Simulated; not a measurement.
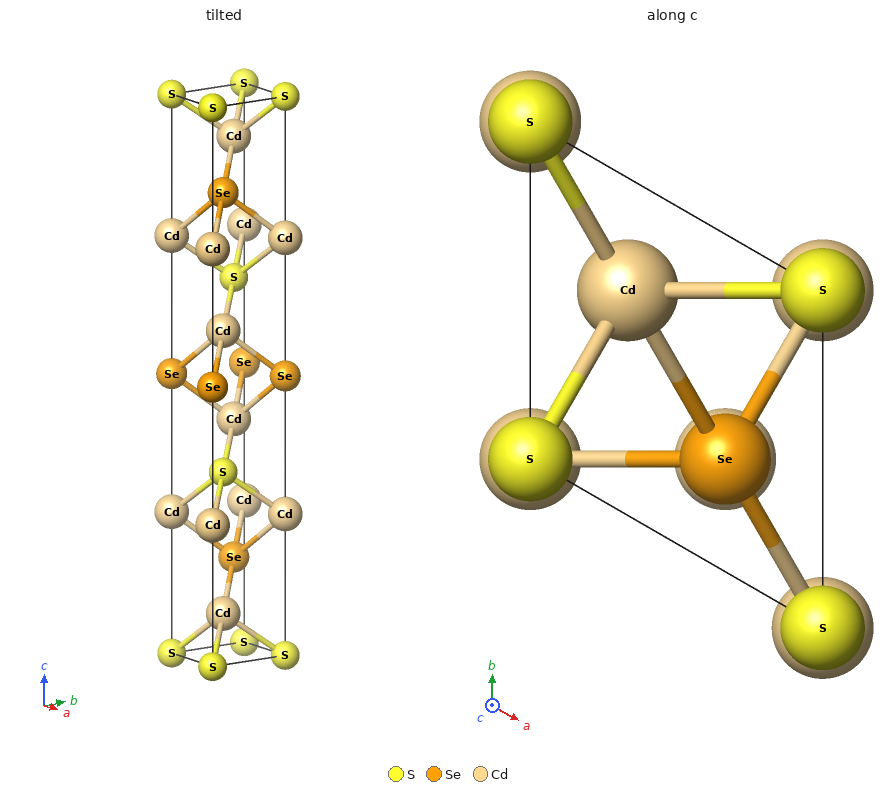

Ball-and-stick drawing of the structure, looking slightly off an axis and along the c axis. The lines enclose the conventional unit cell; boundary atoms appear with their images.

Cd$_{2}$SeS, space group R-3m (No. 166), a = 3.939 Å, b = 3.939 Å, c = 19.296 Å, α = 90.00°, β = 90.00°, γ = 120.00°. Origin of the cell: a structure type filled with these elements by a generator (whether the compound takes this form wasn't checked). Earlier steps of the study may have refined or changed the cell and positions. An electronic-structure calculation with the program was run on it.

This one geometry was computed with an electronic-structure code (DFT, plane waves, PAW) at three levels of theory: PBE, r2SCAN and PBE with spin-orbit coupling. It was relaxed beforehand with r2SCAN.

Which level gives the highest pressure at this volume, and what does that say about its equilibrium volume?

Answer. Highest: PBE (1.8 GPa) and PBE with spin-orbit coupling (1.7 GPa), which points to the largest equilibrium volume. Lowest, with the smallest volume: r2SCAN (0.0 GPa). Levels within 0.5 GPa of each other can't be told apart.

How does the band gap change with the level of theory?

Answer. PBE: a metal; PBE with spin-orbit coupling: a metal; r2SCAN: a gap of 0.24 eV, indirect.

Collect the results in a table.

Answer.
| level | cutoff (eV) | k-mesh of the run's cell | gap (eV) | pressure (GPa) |
| --- | --- | --- | --- | --- |
| PBE | 420 | 8×8×8 | metal | 1.8 |
| r2SCAN | 500 | 8×8×8 | 0.24 | 0.0 |
| PBE with spin-orbit coupling | 420 | 8×8×8 | metal | 1.7 |

Gaps are taken on the k-mesh, the band path or extra points of each run.

Timing: 3 timed runs behind this (inputs of 4 atoms) took 21 to 73 s of wall time each, on 2 threads (processor not recorded). For example: PBE band structure, 21 s; r2SCAN single point, 32 s. Launch command: `dft run input.yaml --threads 2 --pin off --max-ram 2211MiB --backend cpu --events-out ev --progress --plain --runs-dir out`. The times give a sense of scale, and aren't a controlled comparison. The program was a development build.
